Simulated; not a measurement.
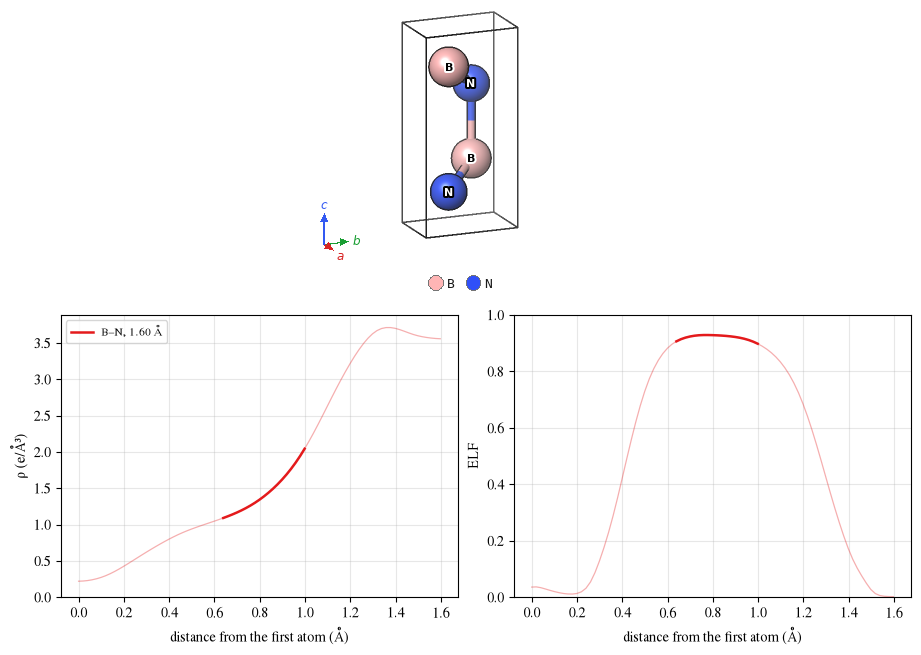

BN. Valence pseudo-density and ELF along straight lines between neighbouring atoms. Thin, pale parts lie inside the atomic spheres. The structure is drawn too.

Space group P6₃mc; a structure generated by program, which may or may not match a known phase; changed on purpose from its base cell (volume × 1.06, shape and atoms relaxed); computed pressure about −19 GPa in this cell.

Theory: DFT PBE, scalar-relativistic, plane waves, PAW.

Core electrons are frozen (PAW), and the valence fields are smoothed inside the atomic spheres.

Input

```
crystal:
  lattice:
    - [2.6047792518, 0.0, 0.0]
    - [-1.3023896259, 2.2558050033, 0.0]
    - [0.0, 0.0, 4.3068871653]
  atoms:
    - { symbol: B, position: [0.3333333333, 0.6666666667, 0.3125782597] }
    - { symbol: B, position: [0.6666666667, 0.3333333333, 0.8125782597] }
    - { symbol: "N", position: [0.6666666667, 0.3333333333, 0.1874217403] }
    - { symbol: "N", position: [0.3333333333, 0.6666666667, 0.6874217403] }
basis:
  ecutwfc: 420
kpoints:
  mp_grid: { grid: [12, 12, 6] }
hamiltonian:
  xc: pbe
scf:
  occupations: { method: gaussian, width: 0.02 }
output:
  forces: true
  stress: true
  eigenvalues: true
  write_density: true
  write_potential: true
  elf: true
  volumetric_format: npy
relax:
  adjacent_minimum: "off"
  f_tol: 0.01
  max_steps: 30
  cell: { stress_tol: 0.1, fix: [volume] }
```

Command:

```sh
dft run input.yaml --threads 1 --pin off --max-ram 2560MiB --backend cpu --events-out ev --progress --plain --runs-dir out
```

Below, planes, directions and counts refer to the conventional cell (a = 2.60 Å, b = 2.60 Å, c = 4.31 Å, α = 90.00°, β = 90.00°, γ = 120.00°).

The fields are those of the relaxed geometry.

**What kind of bonding do the profiles show?**

B–N (1.60 Å): ρ is about 1.3 e/Å³ halfway; the ELF peaks at about 0.95 between the atoms (a polar covalent bond).

Cost: the PBE fixed-volume relaxation behind this (4 atoms in its input) took 8.8 s (wall time) on one thread of Arm Neoverse V2, with a peak memory of 0.31 GiB. The host was shared, and the program was a development build.
